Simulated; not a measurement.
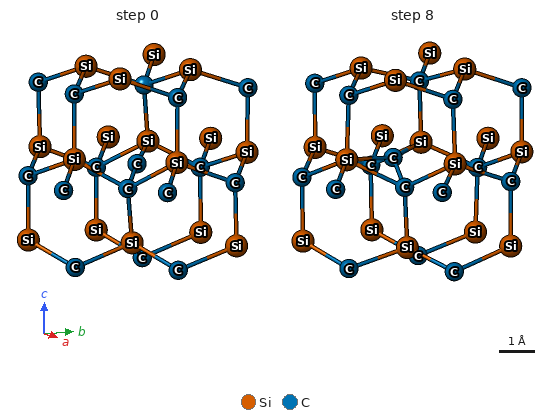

The structure of a defect cell of composition Si₉₆C₉₇ before (left) and after (right) a relaxation, at one scale.

A ball-and-stick model of the atoms within 4.2 Å of the atom that moves most (axes of the cell of the calculation (origin shifted)), seen slightly off an axis.

Theory: DFT, PBEsol, PAW, plane waves. Set-up: plane-wave cutoff 420 eV; k-point mesh 1 × 1 × 1; mesh shifted by (0.25, 0.25, 0.25); no spin polarisation; atoms relaxed in a fixed cell; force threshold 0.03 eV/Å; at most 80 steps.

> Describe what moved and what it gained.

A C atom moves most: 0.62 Å along [0 −2 1]. Largest moves by element: C 0.62 Å, Si 0.17 Å. The cell doesn't change. Some distances before and after: C–Si 2.348 → 1.900 Å, C–Si 2.377 → 2.690 Å, C–Si 1.487 → 1.725 Å, C–C 1.548 → 1.380 Å. New near contacts form, among them: C–Si (2.35 → 1.90 Å). Bond angles that change, for instance: Si–C–C 177.2° → 131.9°, C–Si–C 95.9° → 118.7°, Si–C–C 89.5° → 68.7°. After 8 geometry steps the energy has fallen by 7.136 eV per cell of the calculation. Largest force component: 14 eV/Å at the start, 0.02 eV/Å at the end. The run took 28 s on 1 × NVIDIA GB300 Max-Q with 8 threads of Arm Neoverse-V2, peak memory 2.6 GiB.
